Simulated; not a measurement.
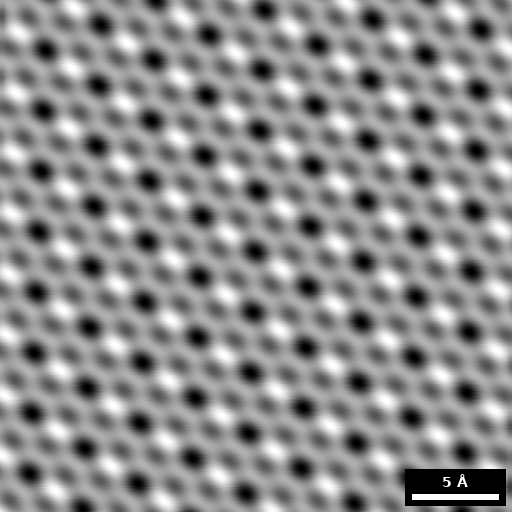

Phase-contrast TEM-like image of ThCl$_{4}$ (I4_1/amd, No. 141). Simulated in the weak-phase-object approximation with neutral-atom potentials: 300 kV, Cs = 0.50 mm, defocus −376 Å (negative is underfocus), defocus spread 20 Å, aperture 0.61 1/Å. A slight drift was added. Atomic positions: the end point of a relaxation at fixed volume with DFT r2SCAN, scalar-relativistic, plane waves, PAW.

```cif
data_structure
_symmetry_space_group_name_H-M 'I4_1/amd:1'
_symmetry_Int_Tables_number 141
_cell_length_a 8.5126
_cell_length_b 8.5126
_cell_length_c 7.4951
_cell_angle_alpha 90.000
_cell_angle_beta 90.000
_cell_angle_gamma 90.000
_cell_volume 543.13
loop_
_atom_site_label
_atom_site_type_symbol
_atom_site_symmetry_multiplicity
_atom_site_Wyckoff_symbol
_atom_site_fract_x
_atom_site_fract_y
_atom_site_fract_z
_atom_site_occupancy
Th1 Th 4 a 0.00000 0.00000 0.00000 1
Cl1 Cl 16 h 0.00000 0.31298 0.92384 1
```

### Which beam direction gives this image, [102], [111], [001] or [110]? (Directions equivalent by symmetry count as one.)

[110]. The projected cells are 3.70 × 4.64 Å, 113° for [102]; 6.36 × 6.81 Å, 118° for [111]; 4.26 × 4.26 Å, 90° for [001]; 3.55 × 3.55 Å, 116° for [110], and the image repeats as the [110] one does.

The r2SCAN fixed-volume relaxation behind this (10 atoms in its input) took 23 s on 8 threads (processor not recorded). The program was a development build.
